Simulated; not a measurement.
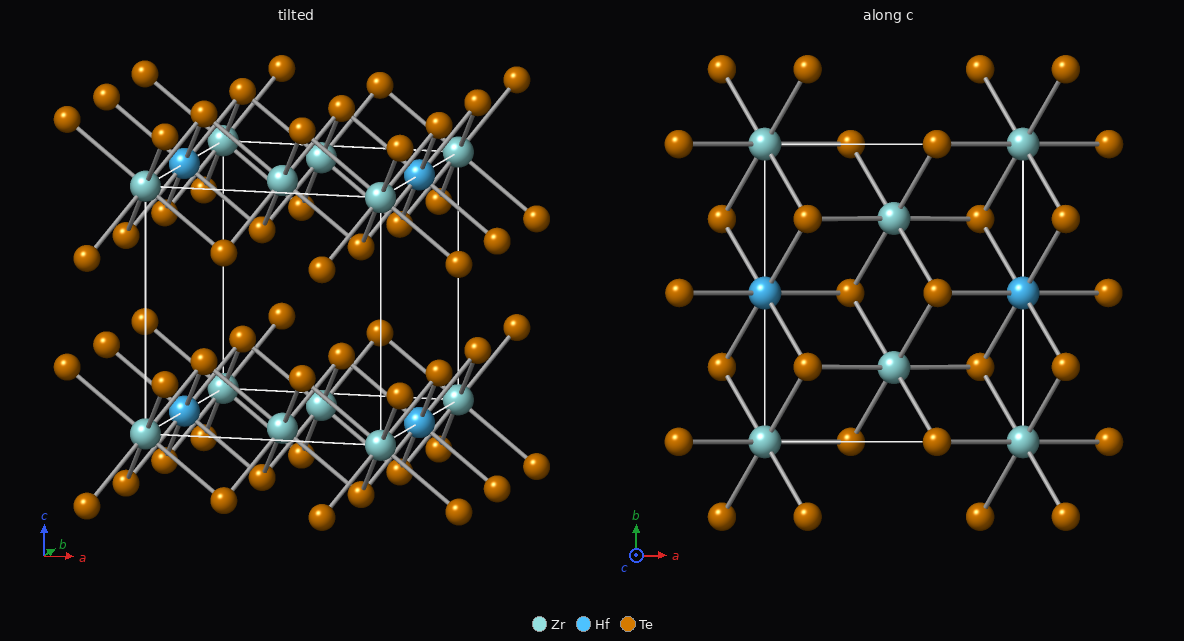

View slightly off an axis and along the c axis, drawn as a ball-and-stick model. Atoms at the boundary of the conventional unit cell (the box) are drawn once for each face, edge or corner they touch. Some atoms of the next cells are drawn as well.

HfZr$_{3}$Te$_{8}$, space group P2/m (No. 10), a = 6.889 Å, b = 7.943 Å, c = 7.078 Å, α = 90.00°, β = 90.01°, γ = 90.00°. The model was built from a structure type filled with these elements by a generator (whether the compound takes this form wasn't checked). Earlier steps of the study, as a rule a relaxation of our own, may have changed the cell and positions, so they can lie some per cent off the listed ones. An electronic-structure calculation with the program was run on it.

This one geometry was computed with an electronic-structure code (DFT, plane waves, PAW) at three levels of theory: PBE, PBEsol and r2SCAN.

Which level gives the highest pressure at this volume, and what does that say about its equilibrium volume?

Highest: PBE (0.0 GPa) and r2SCAN (0.0 GPa), which points to the largest equilibrium volume. Lowest, with the smallest volume: PBEsol (-2.6 GPa). Levels within 0.5 GPa of each other can't be told apart.

How does the band gap change with the level of theory?

All levels give a metal.

Collect the results in a table.

| level | cutoff (eV) | k-mesh of the run's cell | gap (eV) | pressure (GPa) |
| --- | --- | --- | --- | --- |
| PBE | 420 | 6×6×6 | metal | 0.0 |
| PBEsol | 420 | 6×6×6 | metal | -2.6 |
| r2SCAN | 500 | 6×6×6 | metal | 0.0 |

Gaps are taken on the k-mesh, the band path or extra points of each run.

Wall time of the runs with 12 atoms in the input: PBEsol single point, 6.2 min; PBE single point, 6.5 min; r2SCAN single point, 12 min. They ran on 4 threads of Intel Xeon at 2.5 GHz (Skylake/Cascade Lake). Launch command: `dft run input.yaml --threads 4 --pin off --max-ram 8192MiB --backend cpu --events-out ev --progress --plain --runs-dir out`. This isn't a like-for-like benchmark. The hosts were shared, and the program was a development build.
